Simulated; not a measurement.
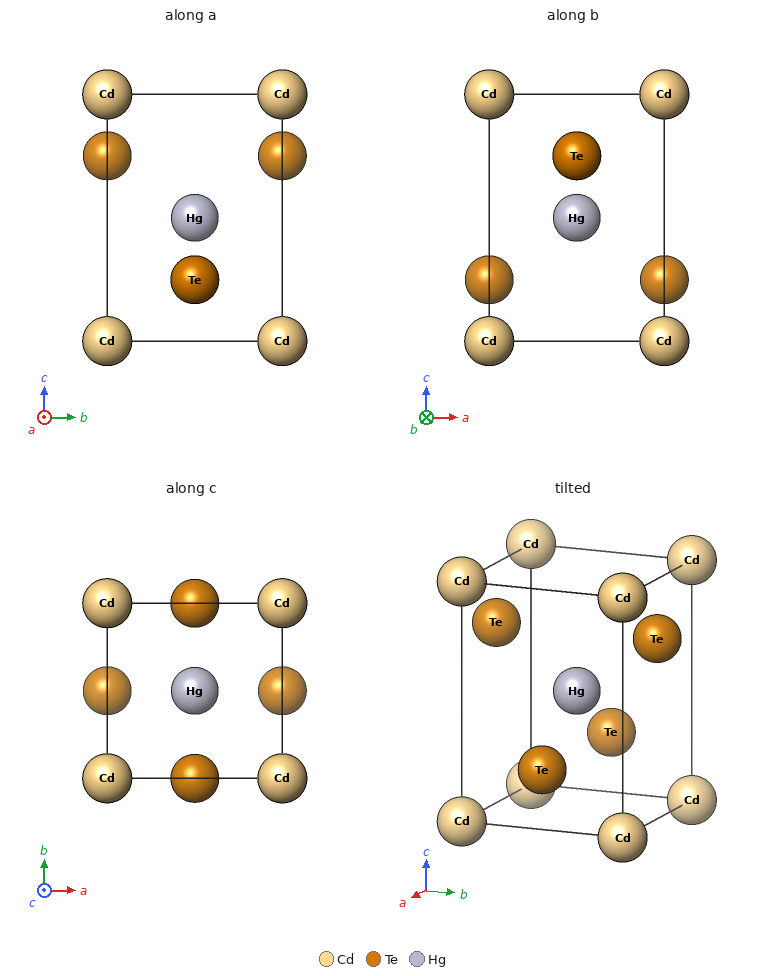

The figure gives a spheres-only picture of the atoms, viewed along the a axis, along the b axis, along the c axis and slightly off an axis. The conventional unit cell is drawn as a box.

Lattice parameters: a = 4.648 Å, b = 4.648 Å, c = 6.549 Å, α = 90.00°, β = 90.00°, γ = 90.00°.

> Convert the drawing into a table of Wyckoff sites, with free fractional coordinates to two decimals.

Space group P-4m2 (No. 115).
```csv
atom,site,x,y,z
Cd,1a,0.00,0.00,0.00
Te,2g,0.00,0.50,0.25
Hg,1c,0.50,0.50,0.50
```

The initial geometry was a structure type filled with these elements by a generator (whether the compound takes this form wasn't checked). Earlier steps of the study may have refined or changed the cell and positions. It was the input of a calculation with the program.

The PBE single point behind this (4 atoms in its input) needed 4.1 s (wall time) on 4 threads of Arm Neoverse N1, with a peak memory of 0.46 GiB. The host was shared with other jobs. The program was a development build.
